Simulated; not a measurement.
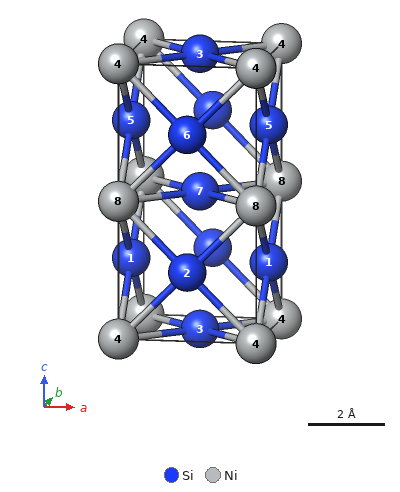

**Figure 1.** The structure as given in the input (ball-and-stick view of the cell of the calculation, seen slightly off an axis; atoms are numbered from 1 in the order of the input). An atom can appear more than once, as a periodic image.

## NiSi3: single-point calculation

- system: NiSi3 (8 atoms in the cell)
- method: DFT PBEsol, scalar-relativistic, plane waves, PAW, spin-polarised

The structure was built on a prototype by a generator; it need not be a known phase. It belongs to a series of runs on one base structure; here: antiferromagnetic, doubled cell, propagation vector (0, 0, 1/2). Figures and captions count atoms from 1; the log counts them from 0 in places.

**Log**
```
Engine: dft, aarch64-unknown-linux-gnu
Pseudopotentials: kind: paw
Pseudopotential: Si, paw, valence charge 4, recommended cutoff 420 eV (normal), Si.paw
Pseudopotential: Ni, paw, valence charge 18, recommended cutoff 420 eV (normal), Ni.paw
Functional definition: PBEsol
  exchange = pbesol_x
  correlation = pbesol_c
Crystal: 8 atoms, lattice volume = 101.335 Å³
Basis set: ecut = 420 eV, 1993 PW (Γ), exchange–correlation on 50×50×100 points (8 copies of the dense FFT grid, shifted against one another)
Bands: 39, of which v1, the nominal top of the filled ones, is band 30 counted from 1 (29 counted from 0)
Symmetry: 16 space group operations
Space group: P4/mmm (ITA 123), of the structure as read, at distance tolerance 4.7e-5 Å
Magnetic group: BNS 123.348 (UNI 1008), of the structure as read, at distance tolerance 4.7e-5 Å
k-points: 112 of 864
Non-local potential: Si, projectors of the file, l = 0: 2, l = 1: 2, l = 2: 2
Non-local potential: Ni, projectors of the file, l = 0: 3, l = 1: 2, l = 2: 3, l = 3: 1
PAW form: soft (Blöchl's): semilocal exchange-correlation on the pseudo side does not see the compensation charge
PAW frozen core: Si, regenerated for the run's functional, and the local potential with it (the file was generated under x = pbe(κ = 0.804, μ = 0.2195149727645171), c = pbe(β = 0.06672455060314922))
PAW frozen core: Ni, regenerated for the run's functional, and the local potential with it (the file was generated under x = pbe(κ = 0.804, μ = 0.2195149727645171), c = pbe(β = 0.06672455060314922))
PAW one-centre angular grid: Si, 110 points (default); XC on 64 Gauss nodes
PAW one-centre angular grid: Ni, 590 points (default); XC on 64 Gauss nodes
Initial density: superposition of atomic densities (chi_scale 0.1, normalization cell)
Starting moments: Σ|m| = 2 μB on 2 of 8 sites
Starting magnetic order: antiferromagnet; a translation exchanges its spin sublattices: spin-degenerate at every k-point
Initial wavefunctions: pseudopotential atomic-orbital guess
Functional: x = pbesol(κ = 0.804, μ = 0.12345679012345678), c = pbesol(β = 0.046)
SCF iter   1: F=—  HF=-15339.272830 eV  |F-HF|=—  |Δ(HF+E_count)|=         —  Δρ=8.00e-2 (↑8.00e-2 ↓8.00e-2)  dr2=1.48e1  dr2_m=2.35e0  M=0.000 μB ∫|m|=0.437 μB  β_m=0.30  ethr=3.10e-3  ⟨swp⟩=6.8  Hψ=18770  notcnv=0  defer=20
preconditioner: auto → Kerker (q_TF=auto, 2.500 Å⁻¹)  [metal: Δε(μ)=0.005 eV  Ē_g=7.773 eV  σ=0.100 eV  W_gap=0.03  n_scr=28 (ndim 8)  ℏωp=24.5 eV  f_vac=0.000  D(μ)=3.71/eV (n_scr^D=38)]
spin=Collinear: Kerker preconditioning applied to the charge; magnetization (m = ρ↑ − ρ↓) channel mixes plain (no charge-response kernel on spin).
SCF iter   2: F=—  HF=-15338.366187 eV  |F-HF|=—  |Δ(HF+E_count)|=   9.07e-1  Δρ=4.57e-2 (↑4.57e-2 ↓4.57e-2)  dr2=2.95e0  dr2_m=6.05e-1  M=0.000 μB ∫|m|=0.743 μB  β_m=0.30  ethr=3.10e-3  ⟨swp⟩=2.9  Hψ=9589  notcnv=0  defer=280
SCF iter   3: F=—  HF=-15337.989514 eV  |F-HF|=—  |Δ(HF+E_count)|=   3.77e-1  Δρ=3.23e-2 (↑3.23e-2 ↓3.23e-2)  dr2=1.76e0  dr2_m=6.91e-1  M=0.000 μB ∫|m|=0.463 μB  β_m=0.30  ethr=3.10e-3  ⟨swp⟩=2.0  Hψ=7450  notcnv=0  defer=274
SCF iter   4: F=—  HF=-15337.861429 eV  |F-HF|=—  |Δ(HF+E_count)|=   1.28e-1  Δρ=3.36e-2 (↑3.36e-2 ↓3.36e-2)  dr2=3.00e0  dr2_m=2.13e-1  M=0.000 μB ∫|m|=0.588 μB  β_m=0.30  ethr=2.93e-3  ⟨swp⟩=2.5  Hψ=7220  notcnv=0  defer=274
SCF iter   5: F=—  HF=-15337.699711 eV  |F-HF|=—  |Δ(HF+E_count)|=   1.62e-1  Δρ=1.65e-2 (↑1.65e-2 ↓1.65e-2)  dr2=1.38e-2  dr2_m=2.48e-1  M=0.000 μB ∫|m|=0.418 μB  β_m=0.30  ethr=2.93e-3  ⟨swp⟩=2.0  Hψ=5959  notcnv=0  defer=275
SCF iter   6: F=—  HF=-15337.725742 eV  |F-HF|=—  |Δ(HF+E_count)|=   2.60e-2  Δρ=1.47e-2 (↑1.47e-2 ↓1.47e-2)  dr2=1.50e-1  dr2_m=1.60e-1  M=0.000 μB ∫|m|=0.370 μB  β_m=0.30  ethr=2.30e-5  ⟨swp⟩=2.0  Hψ=7503  notcnv=0  defer=275
SCF iter   7: F=—  HF=-15337.723478 eV  |F-HF|=—  |Δ(HF+E_count)|=   2.26e-3  Δρ=1.17e-2 (↑1.17e-2 ↓1.17e-2)  dr2=7.07e-3  dr2_m=1.25e-1  M=0.000 μB ∫|m|=0.299 μB  β_m=0.30  ethr=2.30e-5  ⟨swp⟩=2.0  Hψ=6975  notcnv=0  defer=275
SCF iter   8: F=—  HF=-15337.731782 eV  |F-HF|=—  |Δ(HF+E_count)|=   8.30e-3  Δρ=9.72e-3 (↑9.72e-3 ↓9.72e-3)  dr2=4.73e-3  dr2_m=8.62e-2  M=0.000 μB ∫|m|=0.253 μB  β_m=0.30  ethr=1.18e-5  ⟨swp⟩=1.3  Hψ=4903  notcnv=0  defer=275
SCF iter   9: F=—  HF=-15337.737716 eV  |F-HF|=—  |Δ(HF+E_count)|=   5.93e-3  Δρ=8.00e-3 (↑8.00e-3 ↓8.00e-3)  dr2=4.56e-4  dr2_m=5.93e-2  M=0.000 μB ∫|m|=0.215 μB  β_m=0.30  ethr=7.88e-6  ⟨swp⟩=2.1  Hψ=5030  notcnv=0  defer=275
SCF iter  10: F=—  HF=-15337.741203 eV  |F-HF|=—  |Δ(HF+E_count)|=   3.49e-3  Δρ=6.67e-3 (↑6.67e-3 ↓6.67e-3)  dr2=3.87e-4  dr2_m=4.12e-2  M=0.000 μB ∫|m|=0.182 μB  β_m=0.30  ethr=7.60e-7  ⟨swp⟩=2.0  Hψ=5632  notcnv=0  defer=275
Mixer restart at iter 10: flushing history
spin-set hold released at iteration 10 (site moments contracting): the magnetisation degrees of freedom join the quasi-Newton model from the next iteration; the mixer history was flushed
SCF iter  11: F=—  HF=-15337.743615 eV  |F-HF|=—  |Δ(HF+E_count)|=   2.41e-3  Δρ=5.55e-3 (↑5.55e-3 ↓5.55e-3)  dr2=1.22e-5  dr2_m=2.86e-2  M=0.000 μB ∫|m|=0.154 μB  β_m=0.47  ethr=6.45e-7  ⟨swp⟩=2.0  Hψ=5699  notcnv=0  defer=275
SCF iter  12: F=—  HF=-15337.752877 eV  |F-HF|=—  |Δ(HF+E_count)|=   9.26e-3  Δρ=4.50e-3 (↑4.50e-3 ↓4.50e-3)  dr2=4.69e-2  dr2_m=3.65e-3  M=0.000 μB ∫|m|=0.057 μB  β_m=0.65  ethr=2.03e-8  ⟨swp⟩=4.2  Hψ=12831  notcnv=0  defer=275
SCF iter  13: F=—  HF=-15337.749224 eV  |F-HF|=—  |Δ(HF+E_count)|=   3.65e-3  Δρ=3.73e-4 (↑3.73e-4 ↓3.73e-4)  dr2=3.64e-4  dr2_m=1.52e-5  M=0.000 μB ∫|m|=0.008 μB  β_m=0.82  ethr=2.03e-8  ⟨swp⟩=3.9  Hψ=12124  notcnv=0  defer=275
SCF iter  14: F=—  HF=-15337.749236 eV  |F-HF|=—  |Δ(HF+E_count)|=   1.17e-5  Δρ=2.36e-4 (↑2.36e-4 ↓2.36e-4)  dr2=1.62e-4  dr2_m=1.66e-6  M=0.000 μB ∫|m|=0.003 μB  β_m=0.91  ethr=2.03e-8  ⟨swp⟩=2.0  Hψ=7072  notcnv=0  defer=276
SCF iter  15: F=—  HF=-15337.749225 eV  |F-HF|=—  |Δ(HF+E_count)|=   1.07e-5  Δρ=2.32e-5 (↑2.32e-5 ↓2.32e-5)  dr2=1.55e-6  dr2_m=2.58e-8  M=0.000 μB ∫|m|=0.000 μB  β_m=0.96  ethr=2.03e-8  ⟨swp⟩=2.0  Hψ=7185  notcnv=0  defer=276
SCF iter  16: F=—  HF=-15337.749230 eV  |F-HF|=—  |Δ(HF+E_count)|=   5.25e-6  Δρ=1.70e-5 (↑1.70e-5 ↓1.70e-5)  dr2=8.40e-7  dr2_m=7.87e-9  M=0.000 μB ∫|m|=0.000 μB  β_m=0.92  ethr=2.58e-9  ⟨swp⟩=1.0  Hψ=4088  notcnv=0  defer=276
iter 17 did not close the SCF: its close was put off for a magnetic moment that had not settled (scf_convergence_deferred on its scf_iter line)
SCF iter  17: F=-15337.749230 eV  HF=-15337.749230 eV  |F-HF|=2.31e-10  |Δ(HF+E_count)|=   6.81e-8  Δρ=8.13e-7 (↑8.13e-7 ↓8.13e-7)  dr2=8.49e-10  dr2_m=3.40e-10  M=0.000 μB ∫|m|=0.000 μB  β_m=0.92  ethr=1.67e-10  ⟨swp⟩=9.4  Hψ=20651  notcnv=0
SCF iter  18: F=-15337.749230 eV  HF=-15337.749230 eV  |F-HF|=2.44e-10  |Δ(HF+E_count)|=  2.75e-10  Δρ=3.30e-7 (↑3.30e-7 ↓3.30e-7)  dr2=2.87e-10  dr2_m=1.37e-11  M=0.000 μB ∫|m|=0.000 μB  ethr=1.42e-12  ⟨swp⟩=2.0  Hψ=11494  notcnv=0
WARN: the starting moments were not kept: the SCF closed with an absolute magnetisation of 7.5e-6 μB, where they sum to 2 μB in size (2 sites). That is at most 0.1 of that sum. Measured as dr2_m measures the in/out step, that magnetisation stands 1.3e-11 eV from none, at or under the dr2_threshold of 1.0e-7 eV: it is no larger than a step whose dr2_m would equal this threshold. The system may hold no moment; this SCF shows only that its start led to no more than that. To try another start: raise the starting moments (crystal.atoms[].spin, magnetization.per_species, magnetization.initial_magnetization, or on a non-collinear deck that types none of these the spinor_matrix: blocks that start its atoms; where the total moment is fixed, keep their sum and leave initial_magnetization as it is; typed ones take the place of any that the run laid by itself, positive ones on a crystal's lanthanoids without a Hubbard term where scf.initial_density.shell_occupations: [] is typed) or, if the notice of its spin-set hold's release reads "site moments contracting" or "site moments show no strong build", lengthen the hold (scf.mixing.spin_hold: { on: { confirm: 4 } }). Each may lead to a state that holds a moment. A second SCF, from the converged charge density, with the starting moments and any scf.initial_density.shell_occupations laid on it anew, would have followed, and was not run: the deck does not ask for one (magnetization.retry_lost_moments is false, the default). To let it run, set magnetization.retry_lost_moments: true and run the deck again, where that key's refused combinations let it; where memory then withholds it, that run's warning says so.
SCF 1 converged in 18 iterations: F = -15337.749230 eV  dr2 = 2.87e-10
  greatest PAW one-centre occupation: 1.001 electrons in one spin orbital (limit 2), on the Ni atom at site 7 (counted from 0), in its partial waves of l = 1
```

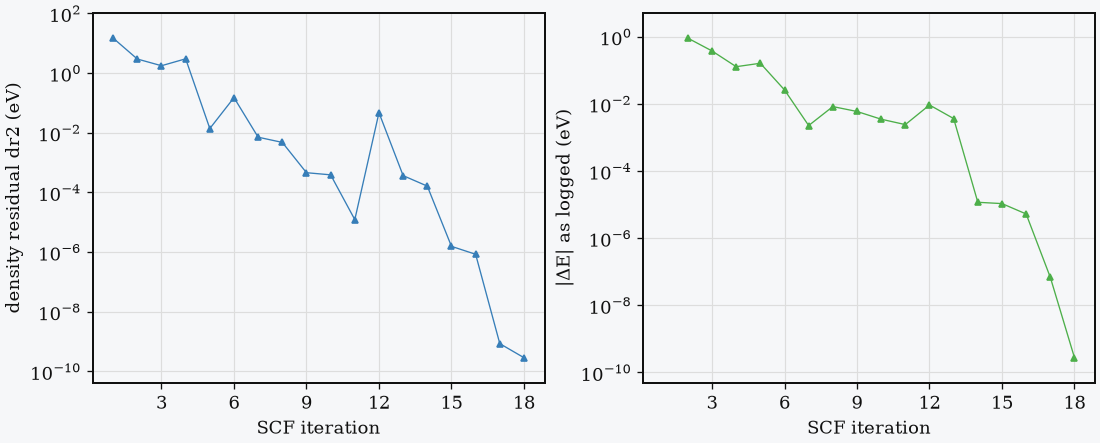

**Figure 2.** Convergence of the self-consistent field: density residual dr2 and size of the energy change against the SCF iteration. The residual falls unevenly and jumps up by a factor of two or more 2 times on the way down.

```
SCF converged after 18 iterations
Magnetization: 0.0000 μB (30.0000 up, 30.0000 down)
Absolute magnetization: 0.0000 μB (∫|ρ↑−ρ↓|, with the PAW one-centre terms)
Spin contamination: 0.0000 ħ² per cell (⟨S²⟩ above its minimum at these occupations)
Per-site moments (μB) at R_I (Å): [(1.5964474496581908e-17, 1.0793236373268564), (1.5554839872617103e-17, 1.0793236373268564), (-4.4122604277988415e-8, 1.0793236373268564), (1.168881238986377e-6, 1.0793236373268564), (-1.596453448183492e-17, 1.0793236373268564), (-1.5554899857870315e-17, 1.0793236373268564), (4.4122604277988415e-8, 1.0793236373268564), (-1.168881238986377e-6, 1.0793236373268564)]
Free energy (F): -15337.749230 eV
Harris-Foulkes:  -15337.749230 eV  (|F-HF|=2.44e-10)
Internal energy: -15337.729084 eV  (E = F + TS)
E sigma→0 (E₀):  -15337.739157 eV
Entropy (-TS):   -0.020146 eV (-2.518 meV/atom)
Fermi energy:    13.384960 eV
--- Per-component energies (eV) ---
  E_band       = -574.172682
  E_kinetic    = 825.747985
  E_local      = -9949.028706  (includes V_loc(G=0)·N_el)
  E_nonlocal   = 1433.675176
  E_hartree    = 4350.528916
  E_xc         = -506.683623
  E_vxc        = -512.030130  (∫ρ·V_xc dr)
  E_paw        = -6188.357631  (= ΣΔE_a)
  E_vpaw       = -1073.598228  (= ΣTr[D̂ρ^β])
  E_aug_tail   = 0.001167  (compensation charges beyond the density's cutoff)
  E_ewald      = -5304.196311
  E_core_change = 0.583942  (= ΣΔE_core)
  E_smearing   = -0.020146  (= −TS)
  E_closure    = 0.000000  (closes the sum)
  Σ components = -15337.749230   (vs F -15337.749230, Δ=0.00e0)
--- Forces (eV/Å), atoms counted from 1 ---
  atom   1  Si     0.00000000     0.00000000    -0.00000000
  atom   2  Si     0.00000000     0.00000000    -0.00000000
  atom   3  Si    -0.00000000    -0.00000000     0.00000000
  atom   4  Ni     0.00000000     0.00000000     0.00000000
  atom   5  Si     0.00000000     0.00000000     0.00000000
  atom   6  Si     0.00000000     0.00000000     0.00000000
  atom   7  Si     0.00000000     0.00000000     0.00000000
  atom   8  Ni    -0.00000000     0.00000000     0.00000000
  max |Σ_I F_I| component: 9.47e-30 eV/Å
--- Stress (GPa, compression-positive) ---
        0.022950       0.000000       0.000000
        0.000000       0.022950       0.000000
        0.000000       0.000000       0.022955
  P = ⅓ Tr σ = 0.0230 GPa (0.230 kbar)
--- Band table (eV; the first three rows and the last of 224) ---
  k-point 0 ↑: bands = ["-89.7089", "-89.7089", "-50.2736", "-50.2728", "-50.2728", "-50.2728", "-50.2727", "-50.2727", "-1.1762", "0.9106", "2.1145", "8.1948", "8.1948", "8.6070", "8.6070", "8.6070", "9.0468", "9.0468", "9.5145", "11.0096", "11.0096", "11.0096", "11.1135", "11.3686", "11.5082", "11.9846", "11.9846", "12.2222", "12.7702", "13.0338", "13.0338", "13.1982", "13.1982", "15.4431", "15.5244", "17.3783", "17.3783", "17.3783", "19.9255"]
  k-point 1 ↑: bands = ["-89.7089", "-89.7089", "-50.2736", "-50.2728", "-50.2728", "-50.2728", "-50.2727", "-50.2727", "-1.1038", "0.5258", "2.6319", "7.2162", "8.2519", "8.6365", "8.6365", "9.0188", "9.0188", "9.2925", "9.3557", "11.0164", "11.0258", "11.0258", "11.1064", "11.1877", "11.7092", "11.7549", "11.7549", "12.5046", "12.8077", "13.1357", "13.4080", "13.4256", "13.4256", "15.5066", "15.7817", "17.0812", "17.0812", "17.1350", "19.0888"]
  k-point 2 ↑: bands = ["-89.7089", "-89.7089", "-50.2734", "-50.2730", "-50.2728", "-50.2728", "-50.2727", "-50.2727", "-0.8876", "-0.0468", "3.5995", "5.9608", "8.4199", "8.7177", "8.7177", "8.9401", "8.9401", "9.0231", "9.8595", "10.7845", "11.0352", "11.0840", "11.0840", "11.0872", "11.4336", "11.4336", "12.1471", "12.7781", "12.8512", "12.9392", "14.2211", "14.2211", "14.4114", "15.7109", "16.2208", "16.2208", "16.4723", "16.6046", "17.9925"]
  k-point 111 ↓: bands = ["-89.7089", "-89.7088", "-50.2735", "-50.2735", "-50.2735", "-50.2735", "-50.2731", "-50.2731", "3.5778", "3.5778", "4.4270", "4.4270", "4.4270", "4.4270", "6.3803", "6.3803", "8.5065", "8.5065", "8.8812", "8.8812", "8.8812", "8.8812", "11.4071", "11.4071", "11.4676", "11.4676", "12.3223", "12.3223", "12.7968", "12.7968", "12.7968", "12.7968", "13.3257", "13.3257", "18.8486", "18.8486", "19.7156", "19.7156", "19.7156"]
--- Löwdin populations: 8 sites ---
  site symbol       q [e]    m [muB]
     0     Si      3.9762    -0.0000
     1     Si      3.9762    -0.0000
     2     Si      3.9762    -0.0000
     3     Ni     17.5529     0.0000
     4     Si      3.9762    -0.0000
     5     Si      3.9762    -0.0000
     6     Si      3.9762     0.0000
     7     Ni     17.5529    -0.0000
  spilling = 0.017280 (of n_electrons = 60.000000)
```

**File populations.tsv**
```
# site	symbol	l	j	q_up	q_dn
# orbitals = lowdin
# n_electrons = 60.000000
# spilling = 0.017280
0	Si	0_3S	-	0.696296	0.696296
0	Si	1_3P	-	1.291827	1.291827
1	Si	0_3S	-	0.696296	0.696296
1	Si	1_3P	-	1.291827	1.291827
2	Si	0_3S	-	0.696296	0.696296
2	Si	1_3P	-	1.291827	1.291827
3	Ni	0_3S	-	0.995634	0.995634
3	Ni	0_4S	-	0.322616	0.322616
3	Ni	1_3P	-	2.998007	2.998007
3	Ni	2_3D	-	4.460175	4.460174
4	Si	0_3S	-	0.696296	0.696296
4	Si	1_3P	-	1.291827	1.291827
5	Si	0_3S	-	0.696296	0.696296
5	Si	1_3P	-	1.291827	1.291827
6	Si	0_3S	-	0.696296	0.696296
6	Si	1_3P	-	1.291827	1.291827
7	Ni	0_3S	-	0.995634	0.995634
7	Ni	0_4S	-	0.322616	0.322616
7	Ni	1_3P	-	2.998007	2.998007
7	Ni	2_3D	-	4.460174	4.460175
```

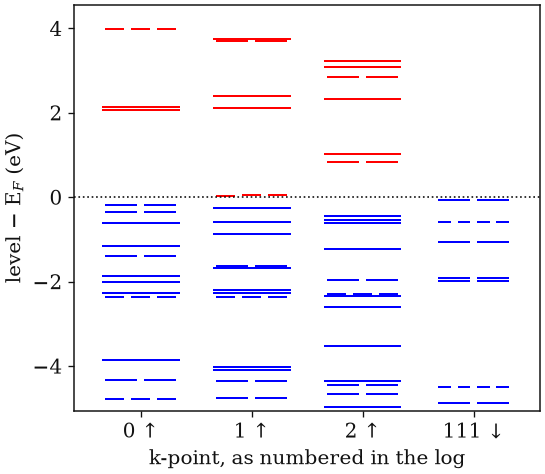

**Figure 3.** Kohn–Sham levels near the Fermi level (dotted) at the few k-points that the log prints; levels within 0.02 eV of each other stand side by side. The system is metallic on the full mesh.

The run was set up as follows.

**The input**
```yaml
crystal:
  lattice:
    - [3.7003493966, 0.0, 0.0]
    - [0.0, 3.7003493966, 0.0]
    - [0.0, 0.0, 7.4006987932]
  atoms:
    - { symbol: Si, position: [0.0, 0.5, 0.25] }
    - { symbol: Si, position: [0.5, 1.0, 0.25] }
    - { symbol: Si, position: [0.5, 0.5, 1.0] }
    - { symbol: Ni, position: [0.0, 1.0, 1.0], spin: 1.0 }
    - { symbol: Si, position: [0.0, 0.5, 0.75] }
    - { symbol: Si, position: [0.5, 1.0, 0.75] }
    - { symbol: Si, position: [0.5, 0.5, 0.5] }
    - { symbol: Ni, position: [0.0, 1.0, 0.5], spin: -1.0 }
basis:
  ecutwfc: 420
kpoints:
  mp_grid: { grid: [12, 12, 6] }
hamiltonian:
  xc: pbesol
scf:
  occupations: { method: gaussian, width: 0.1 }
  lower_state_search: "off"
output:
  forces: true
  stress: true
  eigenvalues: true
  populations: true
magnetization:
  spin_polarized: true
```

Run as:
```bash
dft run input.yaml --threads 1 --pin off --max-ram 2560MiB --backend cpu --events-out ev --progress --plain --runs-dir out
```

**Key numbers**

| quantity | value |
| --- | --- |
| outcome | converged |
| space group (tolerance 0.01 Å) | Pm-3m (221) |
| electrons treated | 60 |
| free energy | −15337.7492 eV |
| Fermi energy | 13.385 eV |
| gap on the k-point mesh | none (metallic) |
| net moment of the cell | 0.00 μB |
| integrated absolute moment | 0.00 μB |
| pressure | 0.02 GPa |
| largest force (length of the vector) | under 0.001 eV/Å |
| hardware | 1 thread of Arm Neoverse V1, 24 GiB of memory available, shared host |
| wall time | 62 s |
| peak memory | 0.72 GiB |

**Notes**

The program warns: starting moments were lost or changed.
